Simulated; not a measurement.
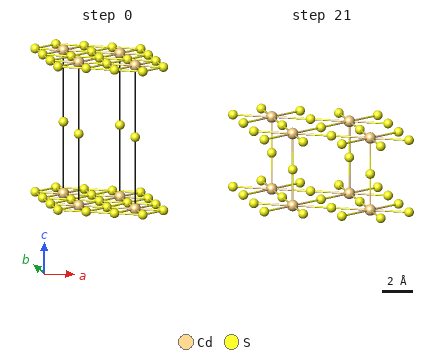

The structure of a crystal of CdS4 (a generated structure, set up in P6/mmm) (coarse preliminary run) before (left) and after (right) a relaxation, at one scale.

Style: ball-and-stick. Shown: the cell of the calculation, slightly off an axis.

Theory: DFT PBE, scalar-relativistic, plane waves, PAW. Set-up: plane-wave cutoff 420 eV; k-point mesh 6 × 6 × 2; occupations gaussian; smearing width 0.1 eV; no spin polarisation; cell and atoms relaxed; force threshold 0.04 eV/Å; at most 70 steps.

**Describe what moved and what it gained.**

No atom moves by more than 0.005 Å relative to the cell. The volume changes by −5.2 %, with a = b 3.948 → 5.422 Å (+37.3 %), c 9.911 → 4.979 Å (−49.8 %). Among the contacts that change: Cd–S 4.955 → 2.490 Å, Cd–S 1.974 → 2.711 Å, S–S 1.974 → 2.711 Å. New near contacts form, among them: Cd–S (4.96 → 2.49 Å). Near contacts open, among them: S–S (1.97 → 2.71 Å). The space group stays P6/mmm (No. 191). Over 18 accepted moves (21 points after the start) the energy falls by 25.388 eV per cell of the calculation. All forces vanish by symmetry, so only the cell relaxes. Pressure: 83.86 GPa at the start and 0.00 GPa at the end. The line search rejected the trial step at point 15 of the run, counted from 0. The SCF was repeated twice at an unchanged geometry on a basis and grid sized afresh for the cell, which shifted the energy by 0.568 eV per cell of the calculation at most.

The PBE cell relaxation behind this (5 atoms in its input) needed 76 s of wall time on one thread of Intel Xeon Platinum 8259CL (Skylake/Cascade Lake), with a peak memory of 0.45 GiB. The command was `dft run input.yaml --threads 1 --pin off --max-ram 2560MiB --backend cpu --events-out ev --progress --plain --runs-dir out`. The host was shared, and the program was a development build.
